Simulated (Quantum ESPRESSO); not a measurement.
## Relaxation of cell and atoms of SnS$_{2}$ (part 1 of 3)

SnS$_{2}$ (3 atoms in the cell), computed with Kohn-Sham DFT of a periodic cell, rPW86PBE with rVV10, SSSP 1.3 efficiency PBE, no spin polarisation (Quantum ESPRESSO 7.5).

The structure was built on a prototype by a generator; it need not be a known phase.

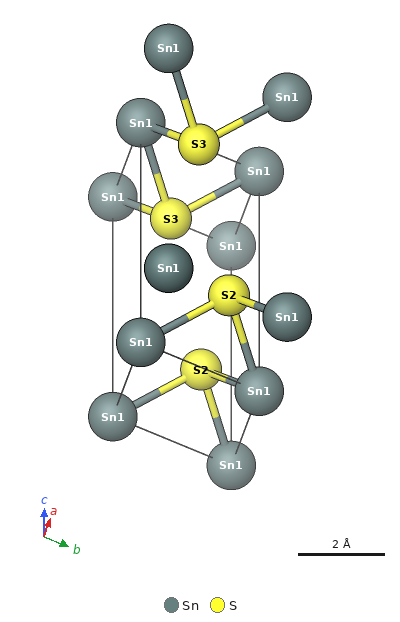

The input geometry (ball-and-stick view of the cell of the calculation, repeated 2 × 1 × 1, seen at an oblique angle; atoms are numbered from 1 in the order of the input). An atom can appear more than once, as a periodic image.

## Input
```
&CONTROL
  calculation = 'vc-relax'
  prefix = 'pwscf'
  outdir = './tmp'
  pseudo_dir = './pseudo'
  tprnfor = .true.
  tstress = .true.
  disk_io = 'low'
  nstep = 40
  forc_conv_thr = 0.0004
  etot_conv_thr = 1d-05
/
&SYSTEM
  ibrav = 0
  nat = 3
  ntyp = 2
  ecutwfc = 60
  ecutrho = 480
  nbnd = 20
  input_dft = 'rvv10'
  occupations = 'smearing'
  smearing = 'fd'
  degauss = 0.00367493
/
&ELECTRONS
  conv_thr = 6d-10
  electron_maxstep = 120
  mixing_beta = 0.5
/
&IONS
  ion_dynamics = 'bfgs'
/
&CELL
  cell_dynamics = 'bfgs'
  press = 0
  press_conv_thr = 0.3
/
ATOMIC_SPECIES
Sn   118.7100 Sn_pbe_v1.uspp.F.UPF
S     32.0600 s_pbe_v1.4.uspp.F.UPF
CELL_PARAMETERS angstrom
   3.6480000000    0.0000000000    0.0000000000
  -1.8240000000    3.1592606730    0.0000000000
   0.0000000000    0.0000000000    5.8990000000
ATOMIC_POSITIONS crystal
Sn     0.0000000000    0.0000000000    0.0000000000
S      0.3333333333    0.6666666667    0.2500000000
S      0.6666666667    0.3333333333    0.7500000000
K_POINTS automatic
8 8 5 0 0 0
```

Command:
```bash
OMP_NUM_THREADS=1 pw.x -in pw.in > pw.out
```

## Output
```
This program is part of the open-source Quantum ESPRESSO suite
     for quantum simulation of materials; please cite
         "P. Giannozzi et al., J. Phys.:Condens. Matter 21 395502 (2009);
         "P. Giannozzi et al., J. Phys.:Condens. Matter 29 465901 (2017);
         "P. Giannozzi et al., J. Chem. Phys. 152 154105 (2020);
          URL
     in publications or presentations arising from this work. More details at

     IMPORTANT: XC functional enforced from input :
     Exchange-correlation= RVV10
                           (   1   4  13   4  26   0   0)
     Any further DFT definition will be discarded
     Please, verify this is what you really want

     Message from routine setup:
     using ibrav=0 with symmetry is DISCOURAGED, use correct ibrav instead

     G-vector sticks info
     --------------------
     sticks:   dense  smooth     PW     G-vecs:    dense   smooth      PW
     Sum        1573     769    235                81425    28735    4547

     Using Slab Decomposition

     bravais-lattice index     =            0
     lattice parameter (alat)  =       6.8937  a.u.
     unit-cell volume          =     458.7914 (a.u.)^3
     number of atoms/cell      =            3
     number of atomic types    =            2
     number of electrons       =        26.00
     number of Kohn-Sham states=           20
     kinetic-energy cutoff     =      60.0000  Ry
     charge density cutoff     =     480.0000  Ry
     scf convergence threshold =      6.0E-10
     mixing beta               =       0.5000
     number of iterations used =            8  plain     mixing
     energy convergence thresh.=      1.0E-05
     force convergence thresh. =      4.0E-04
     press convergence thresh. =      3.0E-01
     Exchange-correlation= RVV10
                           (   1   4  13   4  26   0   0)
     nstep                     =           40

     celldm(1)=   6.893721  celldm(2)=   0.000000  celldm(3)=   0.000000
     celldm(4)=   0.000000  celldm(5)=   0.000000  celldm(6)=   0.000000

     crystal axes: (cart. coord. in units of alat)
               a(1) = (   1.000000   0.000000   0.000000 )
               a(2) = (  -0.500000   0.866025   0.000000 )
               a(3) = (   0.000000   0.000000   1.617050 )

     reciprocal axes: (cart. coord. in units 2 pi/alat)
               b(1) = (  1.000000  0.577350 -0.000000 )
               b(2) = (  0.000000  1.154701  0.000000 )
               b(3) = (  0.000000 -0.000000  0.618410 )

     PseudoPot. # 1 for Sn read from file:
     Sn_pbe_v1.uspp.F.UPF
     Pseudo is Ultrasoft + core correction, Zval = 14.0
     Generated by new atomic code, or converted to UPF format
     Using radial grid of  891 points,  6 beta functions with:
                l(1) =   0
                l(2) =   0
                l(3) =   1
                l(4) =   1
                l(5) =   2
                l(6) =   2
     Q(r) pseudized with  6 coefficients,  rinner =    1.200   1.200   1.200
                                                       1.200   1.200

     PseudoPot. # 2 for S  read from file:
     s_pbe_v1.4.uspp.F.UPF
     Pseudo is Ultrasoft + core correction, Zval =  6.0
     Generated by new atomic code, or converted to UPF format
     Using radial grid of  907 points,  6 beta functions with:
                l(1) =   0
                l(2) =   0
                l(3) =   1
                l(4) =   1
                l(5) =   2
                l(6) =   2
     Q(r) pseudized with  8 coefficients,  rinner =    1.300   1.300   1.300
                                                       1.300   1.300

     atomic species   valence    mass     pseudopotential
     Sn               14.00   118.71000     Sn( 1.00)
     S                 6.00    32.06000     S ( 1.00)

     12 Sym. Ops., with inversion, found

   Cartesian axes

     site n.     atom                  positions (alat units)
         1        Sn     tau(   1) = (   0.0000000   0.0000000   0.0000000  )
         2        S      tau(   2) = (  -0.0000000   0.5773503   0.4042626  )
         3        S      tau(   3) = (   0.5000000   0.2886751   1.2127878  )

     number of k points=    40  Fermi-Dirac smearing, width (Ry)=  0.0037
                       cart. coord. in units 2pi/alat
        k(    1) = (   0.0000000   0.0000000   0.0000000), wk =   0.0062500
        k(    2) = (   0.0000000   0.0000000   0.1236820), wk =   0.0125000
        k(    3) = (   0.0000000   0.0000000   0.2473640), wk =   0.0125000
        k(    4) = (   0.0000000   0.1443376   0.0000000), wk =   0.0375000
        k(    5) = (   0.0000000   0.1443376   0.1236820), wk =   0.0375000
        k(    6) = (   0.0000000   0.1443376   0.2473640), wk =   0.0375000
        k(    7) = (   0.0000000   0.2886751   0.0000000), wk =   0.0375000
        k(    8) = (   0.0000000   0.2886751   0.1236820), wk =   0.0375000
        k(    9) = (   0.0000000   0.2886751   0.2473640), wk =   0.0375000
        k(   10) = (   0.0000000   0.4330127   0.0000000), wk =   0.0375000
        k(   11) = (   0.0000000   0.4330127   0.1236820), wk =   0.0375000
        k(   12) = (   0.0000000   0.4330127   0.2473640), wk =   0.0375000
        k(   13) = (   0.0000000  -0.5773503   0.0000000), wk =   0.0187500
        k(   14) = (   0.0000000  -0.5773503   0.1236820), wk =   0.0375000
        k(   15) = (   0.0000000  -0.5773503   0.2473640), wk =   0.0375000
        k(   16) = (   0.1250000   0.2165064   0.0000000), wk =   0.0375000
        k(   17) = (   0.1250000   0.2165064   0.1236820), wk =   0.0750000
        k(   18) = (   0.1250000   0.2165064   0.2473640), wk =   0.0750000
        k(   19) = (   0.1250000   0.3608439   0.0000000), wk =   0.0750000
        k(   20) = (   0.1250000   0.3608439   0.1236820), wk =   0.0750000
        k(   21) = (   0.1250000   0.3608439   0.2473640), wk =   0.0750000
        k(   22) = (   0.1250000   0.5051815   0.0000000), wk =   0.0750000
        k(   23) = (   0.1250000   0.5051815   0.1236820), wk =   0.0750000
        k(   24) = (   0.1250000   0.5051815   0.2473640), wk =   0.0750000
        k(   25) = (   0.2500000   0.4330127   0.0000000), wk =   0.0375000
        k(   26) = (   0.2500000   0.4330127   0.1236820), wk =   0.0750000
        k(   27) = (   0.2500000   0.4330127   0.2473640), wk =   0.0750000
        k(   28) = (   0.2500000   0.5773503   0.0000000), wk =   0.0375000
        k(   29) = (   0.2500000   0.5773503   0.1236820), wk =   0.0750000
        k(   30) = (   0.2500000   0.5773503   0.2473640), wk =   0.0750000
        k(   31) = (   0.0000000   0.1443376  -0.1236820), wk =   0.0375000
        k(   32) = (   0.0000000   0.1443376  -0.2473640), wk =   0.0375000
        k(   33) = (   0.0000000   0.2886751  -0.1236820), wk =   0.0375000
        k(   34) = (   0.0000000   0.2886751  -0.2473640), wk =   0.0375000
        k(   35) = (   0.0000000   0.4330127  -0.1236820), wk =   0.0375000
        k(   36) = (   0.0000000   0.4330127  -0.2473640), wk =   0.0375000
        k(   37) = (  -0.1250000   0.3608439  -0.1236820), wk =   0.0750000
        k(   38) = (  -0.1250000   0.3608439  -0.2473640), wk =   0.0750000
        k(   39) = (  -0.1250000   0.5051815  -0.1236820), wk =   0.0750000
        k(   40) = (  -0.1250000   0.5051815  -0.2473640), wk =   0.0750000

     Dense  grid:    81425 G-vectors     FFT dimensions: (  50,  50,  80)

     Smooth grid:    28735 G-vectors     FFT dimensions: (  36,  36,  60)

     Initial potential from superposition of free atoms

     starting charge      24.9999, renormalised to      26.0000

Carrying out rVV10 run using the following parameters:
Nqs =      20    Nr_points =    1024   r_max =   100.000
b_value =  6.30000    beta =  0.00901
     q_mesh =  0.00010000  0.00030000  0.00058939  0.00100810
               0.00161396  0.00249058  0.00375900  0.00559430
               0.00824984  0.01209221  0.01765183  0.02569619
               0.03733578  0.05417739  0.07854596  0.11380545
               0.16482331  0.23864234  0.34545298  0.50000000

Gradients computed in Reciprocal space

     Starting wfcs are   17 randomized atomic wfcs +    3 random wfcs

     Self-consistent Calculation

     iteration #  1     ecut=    60.00 Ry     beta= 0.50
     Davidson diagonalization with overlap
     ethr =  1.00E-02,  avg # of iterations =  6.8

     total energy              =    -211.69732505 Ry
     estimated scf accuracy    <       0.55173705 Ry

     iteration #  2     ecut=    60.00 Ry     beta= 0.50
     Davidson diagonalization with overlap
     ethr =  2.12E-03,  avg # of iterations =  2.0

     total energy              =    -211.83260644 Ry
     estimated scf accuracy    <       0.10785726 Ry

     iteration #  3     ecut=    60.00 Ry     beta= 0.50
     Davidson diagonalization with overlap
     ethr =  4.15E-04,  avg # of iterations =  3.0

     total energy              =    -211.85765144 Ry
     estimated scf accuracy    <       0.00930509 Ry

     iteration #  4     ecut=    60.00 Ry     beta= 0.50
     Davidson diagonalization with overlap
     ethr =  3.58E-05,  avg # of iterations =  4.3

     total energy              =    -211.85907139 Ry
     estimated scf accuracy    <       0.00087507 Ry

     iteration #  5     ecut=    60.00 Ry     beta= 0.50
     Davidson diagonalization with overlap
     ethr =  3.37E-06,  avg # of iterations =  4.2

     total energy              =    -211.85915622 Ry
     estimated scf accuracy    <       0.00005636 Ry

     iteration #  6     ecut=    60.00 Ry     beta= 0.50
     Davidson diagonalization with overlap
     ethr =  2.17E-07,  avg # of iterations =  3.3

     total energy              =    -211.85917545 Ry
     estimated scf accuracy    <       0.00000540 Ry

     iteration #  7     ecut=    60.00 Ry     beta= 0.50
     Davidson diagonalization with overlap
     ethr =  2.08E-08,  avg # of iterations =  3.6

     total energy              =    -211.85917774 Ry
     estimated scf accuracy    <       0.00000035 Ry

     iteration #  8     ecut=    60.00 Ry     beta= 0.50
     Davidson diagonalization with overlap
     ethr =  1.34E-09,  avg # of iterations =  3.1

     total energy              =    -211.85917779 Ry
     estimated scf accuracy    <       0.00000009 Ry

     iteration #  9     ecut=    60.00 Ry     beta= 0.50
     Davidson diagonalization with overlap
     ethr =  3.46E-10,  avg # of iterations =  2.2

     total energy              =    -211.85917781 Ry
     estimated scf accuracy    <          1.4E-09 Ry

     iteration # 10     ecut=    60.00 Ry     beta= 0.50
     Davidson diagonalization with overlap
     ethr =  5.49E-12,  avg # of iterations =  3.7

     End of self-consistent calculation

          k = 0.0000 0.0000 0.0000 (  3609 PWs)   bands (ev):

   -14.4570 -14.4570 -14.4067 -14.3836 -14.3836  -7.2350  -5.1924   0.8980
     5.9298   5.9298   6.2121   6.2121   6.5563   8.3573  10.2360  11.9799
    11.9799  15.4799  16.1190  16.1190

          k = 0.0000 0.0000 0.1237 (  3627 PWs)   bands (ev):

   -14.4570 -14.4570 -14.4066 -14.3836 -14.3836  -7.1809  -5.3182   1.2104
     5.8032   5.8923   5.8923   6.2670   6.2670   8.9104  10.2634  11.8853
    11.8853  15.4893  15.8738  15.8738

          k = 0.0000 0.0000 0.2474 (  3628 PWs)   bands (ev):

   -14.4570 -14.4570 -14.4065 -14.3836 -14.3836  -7.0794  -5.5283   1.8503
     4.7632   5.8483   5.8483   6.3396   6.3396   9.4976  10.2990  11.7411
    11.7411  15.3036  15.5776  15.5776

          k = 0.0000 0.1443 0.0000 (  3611 PWs)   bands (ev):

   -14.4660 -14.4475 -14.4000 -14.3900 -14.3834  -7.0605  -5.0723   0.9461
     4.6276   5.4116   5.5718   6.4160   6.5479   9.1818  10.9133  11.7324
    12.2797  14.9423  15.6979  16.2936

          k = 0.0000 0.1443 0.1237 (  3612 PWs)   bands (ev):

   -14.4660 -14.4475 -14.3999 -14.3900 -14.3834  -7.0068  -5.1927   1.1975
     4.7057   5.4890   5.5200   6.0692   6.3081   9.2649  11.0082  11.8930
    12.3618  14.8565  15.3501  15.9398

          k = 0.0000 0.1443 0.2474 (  3633 PWs)   bands (ev):

   -14.4660 -14.4475 -14.3998 -14.3901 -14.3835  -6.9064  -5.3949   1.7007
     4.7832   4.9789   5.5181   5.7904   6.2843   9.4326  11.0709  12.1759
    12.2305  14.4412  15.3071  15.8316

          k = 0.0000 0.2887 0.0000 (  3609 PWs)   bands (ev):

   -14.4917 -14.4288 -14.4063 -14.3789 -14.3786  -6.5590  -4.7874   0.8406
     3.1199   4.3802   4.7250   6.3724   6.4204   9.1168  11.2016  12.6892
    12.8254  13.7476  15.2224  16.6828

          k = 0.0000 0.2887 0.1237 (  3605 PWs)   bands (ev):

   -14.4918 -14.4289 -14.4064 -14.3788 -14.3786  -6.5070  -4.8872   0.8499
     3.4890   4.3886   4.7981   5.9501   6.2829   8.7536  11.4804  12.9442
    13.3518  14.0194  15.1516  15.8983

          k = 0.0000 0.2887 0.2474 (  3614 PWs)   bands (ev):

   -14.4918 -14.4289 -14.4064 -14.3787 -14.3787  -6.4115  -5.0603   1.0262
     3.5270   4.7830   4.8748   5.3091   6.1580   8.7123  11.6999  13.0215
    13.1307  13.9829  15.3887  16.0939

          k = 0.0000 0.4330 0.0000 (  3604 PWs)   bands (ev):

   -14.5201 -14.4200 -14.4185 -14.3639 -14.3591  -5.8353  -4.5881   0.1326
     2.4903   3.7489   4.2235   5.8914   6.3225   8.4527  11.1487  12.6915
    12.7016  13.8929  16.1702  16.9944

          k = 0.0000 0.4330 0.1237 (  3591 PWs)   bands (ev):

   -14.5202 -14.4200 -14.4186 -14.3639 -14.3590  -5.7907  -4.6436   0.0151
     2.5921   4.0612   4.2856   5.7291   6.1853   8.1277  11.2594  13.0058
    13.1773  13.8767  15.7189  16.8226
```

Run time: the Quantum ESPRESSO run behind this (3 atoms in its input) took 17 min of wall time on one thread of Intel Xeon Platinum 8259CL (Skylake/Cascade Lake). The host was shared, so the time is rough.
